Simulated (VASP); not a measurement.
Input of the run:

POSCAR:
```
P
1.0
    3.2506986977     -0.0000002498      0.0000000000
   -1.6253491325      2.8151877772      0.0000000000
    0.0000000000      0.0000000000     36.5048182898
P
4
Direct
    0.6666666667      0.3333333333      0.2209327794
    0.3333333333      0.6666666667      0.1868006684
    0.6666666667      0.3333333333      0.3269401025
    0.0000000000      0.0000000000      0.3610722135
```

INCAR.step1:
```
SYSTEM = P
PREC     = Accurate       ! precision mode
ENCUT    = 520            ! plane-wave cutoff, eV
EDIFF    = 1E-6           ! SCF threshold, eV
ISMEAR   = 0              ! smearing method
SIGMA    = 0.02           ! smearing width, eV
LREAL    = .False.        ! projectors in reciprocal space
LASPH    = .True.         ! aspherical terms in the spheres
NELM     = 60             ! most SCF steps
ALGO     = Normal         ! electronic algorithm
ISIF     = 2              ! what is computed and relaxed
LWAVE    = .False.        ! write WAVECAR
LCHARG   = .True.         ! write CHGCAR
LDIPOL   = .True.       
IDIPOL   = 3            
DIPOL    = 0.5 0.5 0.274
GGA      = PE             ! functional
IVDW     = 12             ! dispersion correction
NBANDS   = 18             ! bands
```

KPOINTS.step1:
```
regular mesh
0
Gamma
  9 9 1
  0 0 0
```

INCAR.step2:
```
SYSTEM = P
PREC     = Accurate       ! precision mode
ENCUT    = 520            ! plane-wave cutoff, eV
EDIFF    = 1E-6           ! SCF threshold, eV
ISMEAR   = -5             ! smearing method
SIGMA    = 0.02           ! smearing width, eV
LREAL    = .False.        ! projectors in reciprocal space
LASPH    = .True.         ! aspherical terms in the spheres
NELM     = 60             ! most SCF steps
ALGO     = Normal         ! electronic algorithm
ISIF     = 2              ! what is computed and relaxed
LWAVE    = .False.        ! write WAVECAR
LCHARG   = .False.        ! write CHGCAR
LDIPOL   = .True.       
IDIPOL   = 3            
DIPOL    = 0.5 0.5 0.274
GGA      = PE             ! functional
IVDW     = 12             ! dispersion correction
LORBIT   = 11             ! projections on sites
NEDOS    = 2001           ! points of the DOS
ICHARG   = 11             ! starting density
```

KPOINTS.step2:
```
regular mesh
0
Gamma
  14 14 1
  0 0 0
```

System: P (sheet), 4 atoms in the cell.

VASP; PBE with D3(BJ) dispersion, VASP PAW PBE potentials, release 64 (P), no spin polarisation, no spin-orbit coupling, 9×9×1 k mesh in the self-consistent step, 520 eV cutoff, Gaussian smearing of 0.02 eV.

What does the calculation give for the electronic structure?

There is a gap; over the k points computed it is 1.50 eV. By projected weight, the top eV of the valence band is P p almost alone (inside the spheres).

The density of states was taken on a 14×14×1 mesh with the tetrahedron method. LDA, GGA and most meta-GGA functionals understate gaps.

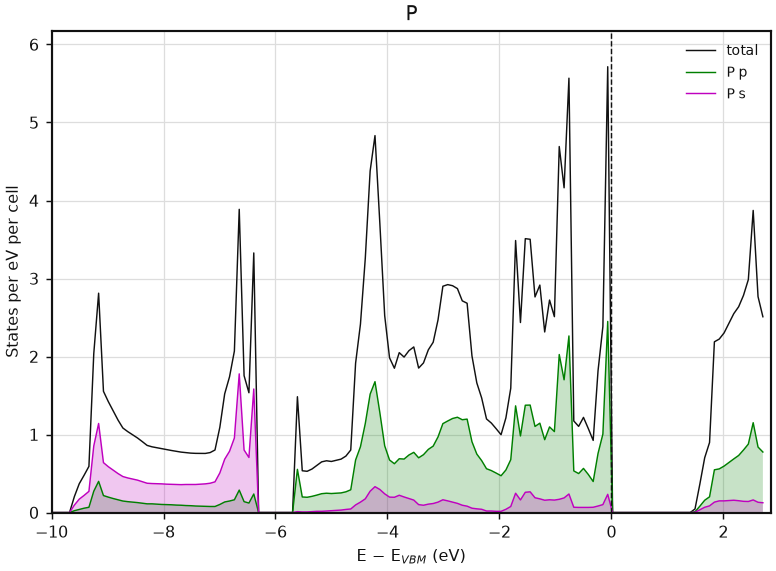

Density of states. Energies are counted from the top of the valence band. The partial curves are projected inside the PAW spheres; the rest of the total lies in parts that aren't drawn and between the spheres.

The VASP run behind this (4 atoms in its input) needed 2.4 min of wall time on one MPI rank of Intel Xeon Platinum 8375C (Ice Lake). Command: `mpirun -np 1 vasp_std > vasp.out`. The host was shared, so the time is rough.
